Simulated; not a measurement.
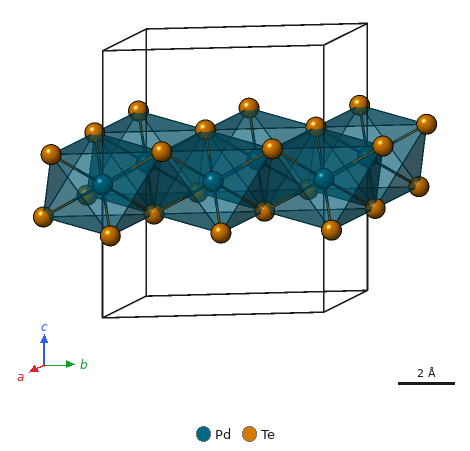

**Figure 1.** The structure as given in the input (polyhedral view of the 1 × 2 repeat of the cell, with the vacuum cut short, seen slightly off an axis; polyhedra are completed across the faces of the cell).

# Run report: PdTe2, Wannier-function calculation

System: PdTe2 (slab, 3 atoms in the cell).
Method: maximally localised Wannier functions of PBE bands, plane waves, PAW, no spin polarisation.

The geometry comes from this level: r2SCAN. It belongs to a series of runs on one base structure; here: metal d.

**What the program printed**
```
scf.n_extra_bands = 6 over 25 filled bands (N_el = 50.0): the run solves 31 bands
Engine: dft, aarch64-unknown-linux-gnu
Pseudopotentials: kind: paw
Pseudopotential: Pd, paw, valence charge 18, recommended cutoff 420 eV (normal), Pd.paw
Pseudopotential: Te, paw, valence charge 16, recommended cutoff 420 eV (normal), Te.paw
Functional definition: PBE
  parameter kappa = 0.804
  parameter beta = 0.06672455060314922
  exchange = pbe_x(kappa = kappa, mu = beta*pi^2/3)
  correlation = pbe_c(beta = beta)
Crystal: 3 atoms, lattice volume = 421.633 Å³
Basis set: ecut = 420 eV, 8299 PW (Γ)
Bands: 31, of which v1, the nominal top of the filled ones, is band 25 counted from 1 (24 counted from 0)
Symmetry: 12 space group operations
Space group: P-3m1 (ITA 164), of the structure as read, at distance tolerance 7.5e-5 Å
k-points: 7 of 36
Non-local potential: Pd, projectors of the file, l = 0: 2, l = 1: 2, l = 2: 2, l = 3: 1
Non-local potential: Te, projectors of the file, l = 0: 2, l = 1: 2, l = 2: 2, l = 3: 2
PAW form: soft (Blöchl's): semilocal exchange-correlation on the pseudo side does not see the compensation charge
PAW one-centre angular grid: Pd, 590 points (default); XC on 64 Gauss nodes
PAW one-centre angular grid: Te, 590 points (default); XC on 64 Gauss nodes
Initial density: superposition of atomic densities (neutral atoms: chi_scale 0, normalization atom), corrected by the library's trained network
Initial wavefunctions: pseudopotential atomic-orbital guess
Functional: x = pbe(κ = 0.804, μ = 0.2195149727645171), c = pbe(β = 0.06672455060314922)
SCF iter   1: F=—  HF=-20933.472661 eV  |F-HF|=—  |Δ(HF+E_count)|=         —  Δρ=2.31e-3  dr2=3.47e-2  ethr=1.77e-3  ⟨swp⟩=6.6  Hψ=1078  notcnv=0  defer=28
preconditioner: auto → Resta (q_TF=auto, 1.912 Å⁻¹)  ε∞=2.0  [insulator: Δε(μ)=0.473 eV  Ē_g=8.625 eV  n_scr=48 (ndim 8)  ℏωp=8.5 eV  f_vac=0.777  ε∞_Penn≈2.0  vacuum switching on, ρ_ref=5.4e-3 e/Å³]
SCF iter   2: F=—  HF=-20933.472989 eV  |F-HF|=—  |Δ(HF+E_count)|=   3.28e-4  Δρ=2.92e-3  dr2=5.84e-2  ethr=6.95e-5  ⟨swp⟩=4.0  Hψ=572  notcnv=0  defer=28
SCF iter   3: F=—  HF=-20933.464215 eV  |F-HF|=—  |Δ(HF+E_count)|=   8.77e-3  Δρ=3.45e-4  dr2=4.88e-4  ethr=6.95e-5  ⟨swp⟩=3.1  Hψ=308  notcnv=0  defer=28
SCF iter   4: F=—  HF=-20933.464495 eV  |F-HF|=—  |Δ(HF+E_count)|=   2.81e-4  Δρ=7.85e-5  dr2=4.13e-5  ethr=9.76e-7  ⟨swp⟩=3.1  Hψ=457  notcnv=0  defer=28
SCF iter   5: F=—  HF=-20933.464573 eV  |F-HF|=—  |Δ(HF+E_count)|=   7.77e-5  Δρ=2.90e-5  dr2=4.63e-6  ethr=8.27e-8  ⟨swp⟩=3.0  Hψ=436  notcnv=0  defer=28
SCF iter   6: F=—  HF=-20933.464573 eV  |F-HF|=—  |Δ(HF+E_count)|=   3.29e-7  Δρ=1.04e-5  dr2=5.41e-7  ethr=9.26e-9  ⟨swp⟩=3.4  Hψ=504  notcnv=0  defer=28
SCF iter   7: F=-20933.464574 eV  HF=-20933.464574 eV  |F-HF|=3.31e-8  |Δ(HF+E_count)|=   1.99e-7  Δρ=2.28e-6  dr2=2.27e-8  ethr=2.00e-10  ⟨swp⟩=23.4  Hψ=1434  notcnv=0
SCF 1 converged in 7 iterations: F = -20933.464574 eV  dr2 = 2.27e-8
  greatest PAW one-centre occupation: 0.999 electrons in one spin orbital (limit 2), on the Pd atom at site 0 (counted from 0), in its partial waves of l = 0
```

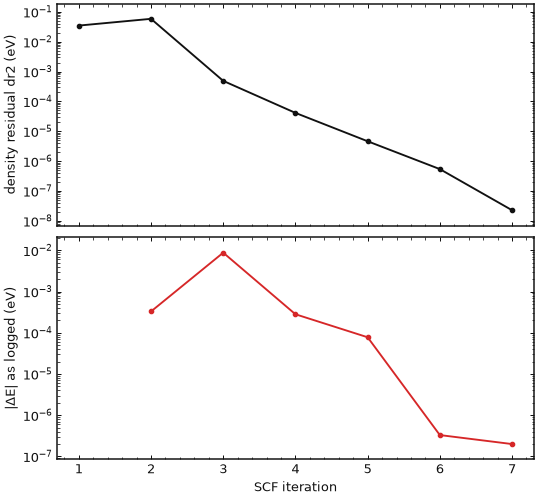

**Figure 2.** Convergence of the self-consistent field: density residual dr2 and size of the energy change against the SCF iteration. The residual falls almost steadily, with no more than small rises.

```
NSCF: frozen V_eff on 31 k-points
NSCF: frozen V_eff on 10 k-points
the Wannier pass solved 10 of the 36 points of its mesh, and has the states at the others by symmetry: states obtained by the crystal's operations at points that were solved too leave a residual of 4.41e-13 eV (read by the count's bands and the next), within 6.67e-6 eV
SCF converged after 7 iterations
Free energy (F): -20933.464574 eV
Harris-Foulkes:  -20933.464574 eV  (|F-HF|=3.31e-8)
Internal energy: -20933.464574 eV  (E = F + TS)
E sigma→0 (E₀):  -20933.464574 eV
Fermi energy:    -4.566730 eV
--- Per-component energies (eV) ---
  E_band       = -1552.117971
  E_kinetic    = 874.090777
  E_local      = -107541.532844  (includes V_loc(G=0)·N_el)
  E_nonlocal   = -404.608041
  E_hartree    = 53514.323392
  E_xc         = -417.081059
  E_vxc        = -419.638821  (∫ρ·V_xc dr)
  E_paw        = -13074.685713  (= ΣΔE_a)
  E_vpaw       = -1089.087428  (= ΣTr[D̂ρ^β])
  E_aug_tail   = -0.000185  (compensation charges beyond the density's cutoff)
  E_ewald      = 46116.029099
  E_smearing   = -0.000000  (= −TS)
  E_closure    = 0.000000  (closes the sum)
  Σ components = -20933.464574   (vs F -20933.464574, Δ=0.00e0)
--- Band table (eV; the first three rows and the last of 7) ---
  k-point 0: bands = ["-89.9992", "-55.7330", "-55.7330", "-55.6775", "-41.6192", "-41.6192", "-41.6181", "-41.6181", "-41.6040", "-41.6040", "-41.5943", "-41.5943", "-41.5922", "-41.5921", "-17.2648", "-15.5667", "-9.6071", "-9.5711", "-9.5711", "-8.1425", "-8.1425", "-6.6605", "-5.3491", "-4.5667", "-4.5667", "-2.8875", "-2.8875", "-0.7528 (-0.7536°)", "-0.5615 (-0.5629°)", "-0.0690", "0.3964"]
  k-point 1: bands = ["-89.9992", "-55.7338", "-55.7333", "-55.6775", "-41.6188", "-41.6186", "-41.6182", "-41.6173", "-41.6037", "-41.6034", "-41.5961", "-41.5944", "-41.5914", "-41.5910", "-17.0005", "-15.5272", "-9.6451", "-9.4571", "-9.3694", "-8.3481", "-8.2165", "-6.9539", "-5.6210", "-4.9810", "-4.9678", "-4.1261", "-3.0686", "-0.3014 (-0.3028°)", "-0.1508 (-0.1538°)", "0.4000", "0.8251"]
  k-point 2: bands = ["-89.9992", "-55.7354", "-55.7337", "-55.6773", "-41.6198", "-41.6176", "-41.6164", "-41.6153", "-41.6032", "-41.6031", "-41.5982", "-41.5946", "-41.5900", "-41.5895", "-16.3321", "-15.4918", "-9.7879", "-9.2812", "-9.1464", "-8.7122", "-8.1596", "-7.4139", "-6.8905", "-5.9771", "-5.7686", "-3.9211", "-3.1294", "-0.7056", "0.4423 (0.4421°)", "0.7591", "1.2393"]
  k-point 6: bands = ["-89.9991", "-55.7353", "-55.7353", "-55.6773", "-41.6178", "-41.6167", "-41.6167", "-41.6147", "-41.6054", "-41.6005", "-41.6005", "-41.5943", "-41.5887", "-41.5887", "-15.5750", "-15.5750", "-9.5225", "-9.5225", "-9.4299", "-8.4353", "-8.4353", "-7.9276", "-7.1223", "-6.6496", "-6.6496", "-4.0437", "-4.0437", "0.3602", "1.8253", "1.8253", "2.4989"]
  ° read free of the cell's end (the report's vacuum.weakly_bound_levels)
Wannier search: line search 1 of at most 3000: gauge-dependent spread (as the search counts it) 1.1178207 Å², largest recent change 8.3e-2 Å² and fall left 7.5e-5 Å² against conv_tol 1.0e-8 Å², 0 stops escaped
```

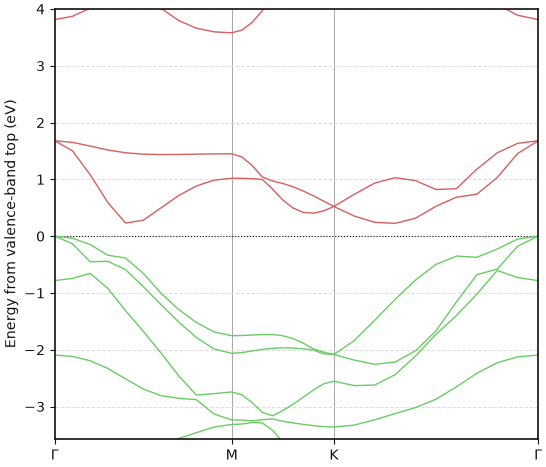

**Figure 3.** Band structure along Γ–M–K–Γ, with energies from the valence-band top. There is a gap of 0.23 eV on this path, indirect, from Γ to between K and Γ.

The run was set up as follows.

**Input file**
```yaml
crystal:
  lattice:
    - [3.9875891436, 0.0, 0.0]
    - [-1.9937945718, 3.4533534982, 0.0]
    - [0.0, 0.0, 30.6184551592]
  atoms:
    - { symbol: Pd, position: [0.0, 0.0, 0.2939403687] }
    - { symbol: Te, position: [0.3333333333, 0.6666666667, 0.3393655954] }
    - { symbol: Te, position: [0.6666666667, 0.3333333333, 0.248515142] }
  periodic: [true, true, false]
kpoints:
  mp_grid: { grid: [6, 6, 1] }
  band_path:
    path:
      - [0, 0, 0]
      - [0.5, 0, 0]
      - [0.3333333333333, 0.3333333333333, 0]
      - [0, 0, 0]
    npoints: 10
hamiltonian:
  xc: pbe
scf:
  occupations: { method: fixed }
  n_extra_bands: 6
output:
  forces: false
  stress: false
  eigenvalues: true
  wannier:
    kmesh: [6, 6, 1]
    projections: [{ species: Pd, l: d, shell: 4 }]
    minimise: true
    write_hr: true
    conv_tol: 1.0e-08
    max_iter: 3000
```

**File wannier.win**
```
! dft wannier90 interface
! projections by site (counted from 0) and shell: 0 4D
! states of the run's bands (counted from 1): combinations of 17-23
! their least projectability: 0.5881
num_bands = 5
num_wann  = 5
num_iter  = 2000
conv_tol = 1e-8
conv_window = 5
guiding_centres = true
write_hr = true

begin unit_cell_cart
Ang
       3.9875891435927056                      0.0                      0.0
      -1.9937945717963528        3.453353498206317                      0.0
                      0.0                      0.0            30.6184551592
end unit_cell_cart

begin atoms_frac
Pd                       0.0                      0.0             0.2939403687
Te        0.3333333333333333       0.6666666666666666             0.3393655954
Te        0.6666666666666666       0.3333333333333333              0.248515142
end atoms_frac

mp_grid = 6 6 1
```

Launched with:
```bash
dft run input.yaml --threads 4 --pin off --max-ram 5529MiB --backend cpu --events-out ev --progress --plain --runs-dir out
```

**Results in brief**

- outcome: converged
- electrons treated: 50
- free energy: −20933.4646 eV
- total spread of the Wannier functions: 15.749 Å²
- Fermi energy: −4.567 eV
- gap on the k-point mesh: 0.44 eV
- hardware: 4 threads of Arm Neoverse V2, 24 GiB of memory available, shared host
- wall time: 5.6 s (CPU time 21 s)
- peak memory: 0.71 GiB

Spin-orbit coupling is left out, which matters for Te.
